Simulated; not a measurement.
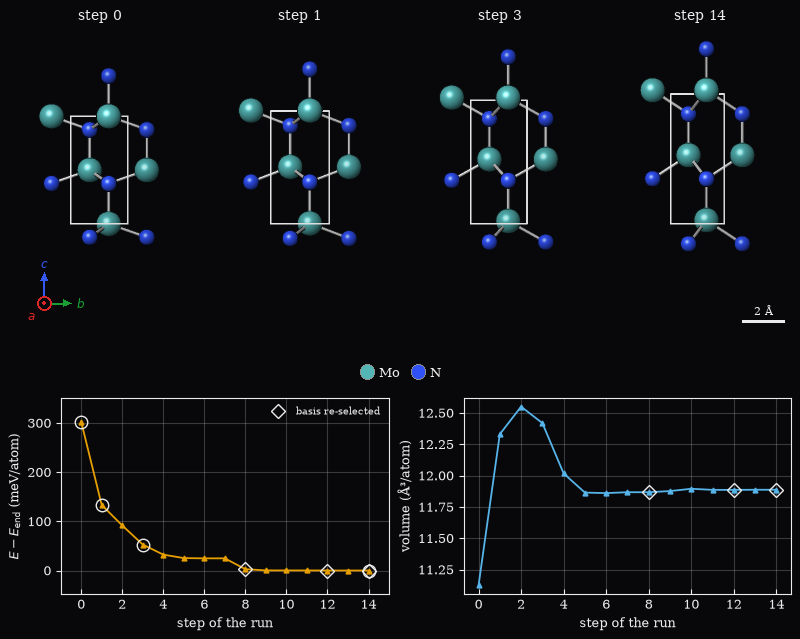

Frames of a relaxation of solid MoN (a generated structure, set up in P6_3mc), marked on the history of the run. The picture is a ball-and-stick view of the cell of the calculation, seen along the a axis.

Case: cell and atoms relaxed from a first guess.

The calculation used an electronic-structure code, DFT, PBE, PAW with the program's default frozen-core files, scalar-relativistic. (plane-wave cutoff 420 eV; k-point mesh 13 × 13 × 7; occupations fermi dirac; smearing width 0.05 eV; no spin polarisation; cell and atoms relaxed; force threshold 0.005 eV/Å; at most 80 steps)

What happens along the run?

The energy falls by 303 meV per atom in 11 accepted moves (14 points after the start). Largest force component: 1.2 eV/Å at the start, under 0.0001 eV/Å at the end. Pressure: 38.81 GPa at the start and 0.00 GPa at the end. The SCF was repeated 3 times at an unchanged geometry on a basis and grid sized afresh for the cell, which shifted the energy by 22.0 meV per atom at most. The largest moves relative to the cell, 0.18 Å, are those of Mo and N atoms. Largest moves by element: N 0.18 Å, Mo 0.18 Å. Cell: a = b 3.159 → 2.972 Å (−5.9 %), c 5.149 → 6.218 Å (+20.8 %). Volume +6.9 %. Among the contacts that change: Mo–Mo 3.159 → 2.972 Å, Mo–N 1.932 → 2.052 Å, Mo–N 1.936 → 1.982 Å. Among the angles between lasting bonds that change: N–Mo–N 109.6° → 92.8°, Mo–N–Mo 109.6° → 92.8°, N–Mo–N 109.3° → 123.3°. The space group stays P6_3mc (No. 186). The run took roughly 2.2 core-minutes on a shared host. Energy changes below include the shifts from bases selected anew. From step 0 to 1: Mo and N atoms move most (0.02 Å), volume +10.8 %, energy −169 meV per atom. From step 1 to 3: Mo and N atoms move most (0.11 Å), volume +0.7 %, energy −80.6 meV per atom. From step 3 to 14: Mo and N atoms move most (0.04 Å), volume −4.3 %, energy −52.9 meV per atom.

```json
{"step": "0", "E − E(0), meV/atom": "0.00", "largest force component, eV/Å": "1.1723", "pressure, GPa": "38.81", "volume, Å³/atom": "11.124", "note": ""}
{"step": "1", "E − E(0), meV/atom": "-169.48", "largest force component, eV/Å": "0.8662", "pressure, GPa": "3.33", "volume, Å³/atom": "12.330", "note": ""}
{"step": "2", "E − E(0), meV/atom": "-211.27", "largest force component, eV/Å": "0.4833", "pressure, GPa": "-3.62", "volume, Å³/atom": "12.550", "note": ""}
{"step": "3", "E − E(0), meV/atom": "-250.06", "largest force component, eV/Å": "0.2473", "pressure, GPa": "-5.66", "volume, Å³/atom": "12.419", "note": ""}
{"step": "4", "E − E(0), meV/atom": "-270.63", "largest force component, eV/Å": "0.6890", "pressure, GPa": "-4.01", "volume, Å³/atom": "12.017", "note": ""}
{"step": "5", "E − E(0), meV/atom": "-277.69", "largest force component, eV/Å": "0.0512", "pressure, GPa": "0.98", "volume, Å³/atom": "11.864", "note": ""}
{"step": "6", "E − E(0), meV/atom": "-278.20", "largest force component, eV/Å": "0.0263", "pressure, GPa": "0.08", "volume, Å³/atom": "11.860", "note": ""}
{"step": "7", "E − E(0), meV/atom": "-278.20", "largest force component, eV/Å": "0.0007", "pressure, GPa": "-0.01", "volume, Å³/atom": "11.867", "note": ""}
{"step": "8", "E − E(0), meV/atom": "-300.21", "largest force component, eV/Å": "0.0312", "pressure, GPa": "2.03", "volume, Å³/atom": "11.867", "note": "same geometry, new basis"}
{"step": "9", "E − E(0), meV/atom": "-302.71", "largest force component, eV/Å": "0.0374", "pressure, GPa": "0.48", "volume, Å³/atom": "11.876", "note": ""}
{"step": "10", "E − E(0), meV/atom": "-302.77", "largest force component, eV/Å": "0.0088", "pressure, GPa": "-0.11", "volume, Å³/atom": "11.895", "note": ""}
{"step": "11", "E − E(0), meV/atom": "-302.79", "largest force component, eV/Å": "0.0034", "pressure, GPa": "0.03", "volume, Å³/atom": "11.886", "note": ""}
{"step": "12", "E − E(0), meV/atom": "-302.91", "largest force component, eV/Å": "0.0034", "pressure, GPa": "0.03", "volume, Å³/atom": "11.886", "note": "same geometry, new basis"}
{"step": "13", "E − E(0), meV/atom": "-302.91", "largest force component, eV/Å": "0.0001", "pressure, GPa": "0.00", "volume, Å³/atom": "11.887", "note": ""}
{"step": "14", "E − E(0), meV/atom": "-302.91", "largest force component, eV/Å": "0.0001", "pressure, GPa": "0.00", "volume, Å³/atom": "11.887", "note": "same geometry, new basis"}
```
